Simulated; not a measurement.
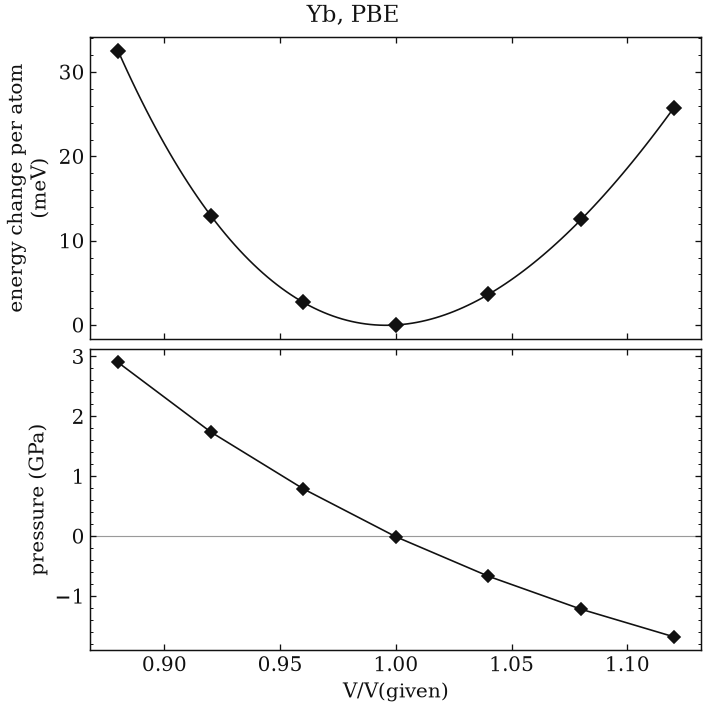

Energy change per atom and pressure against V/V(given) for Yb, space group P6_3/mmc (No. 194).

V(given) is 35.53 Å³/atom.

A third-order Birch–Murnaghan fit gives V0 = 35.38 Å³/atom, B0 = 18 GPa and B′ = 3.7. The energy change per atom is 32.50 meV at V/V(given) 0.88 and 25.73 meV at 1.12; the lowest computed point is at V/V(given) 1.00 (0.00 meV), and no other minimum shows. The pressure falls from 2.90 GPa at V/V(given) 0.88 to −1.68 GPa at 1.12, and changes sign near 1.00.

How it was computed, with an electronic-structure code: plane-wave DFT, scalar-relativistic PAW made under PBE with cores redone for the functional, no dispersion; the given relaxed cell is scaled uniformly, energy at zero smearing counts from the unscaled cell, pressure at the given Fermi-Dirac smearing is positive in compression. Level: PBE, no spin polarisation.

wave cutoff 420 eV; smearing width 0.1 eV; k mesh 16×16×9.

The given structure:
```yaml
crystal:
  lattice:
    - [3.68390, 0.00000, 0.00000]
    - [-1.84195, 3.19035, 0.00000]
    - [0.00000, 0.00000, 6.04647]
  atoms:
    - { symbol: Yb, position: [0.33333, 0.66667, 0.25000] }
    - { symbol: Yb, position: [0.66667, 0.33333, 0.75000] }
```

Cost: 7 timed runs behind this (PBE equation of state; inputs of 2 atoms) needed 22 to 33 s of wall time each (median 24 s), on one thread (processor not recorded). The program was a development build.
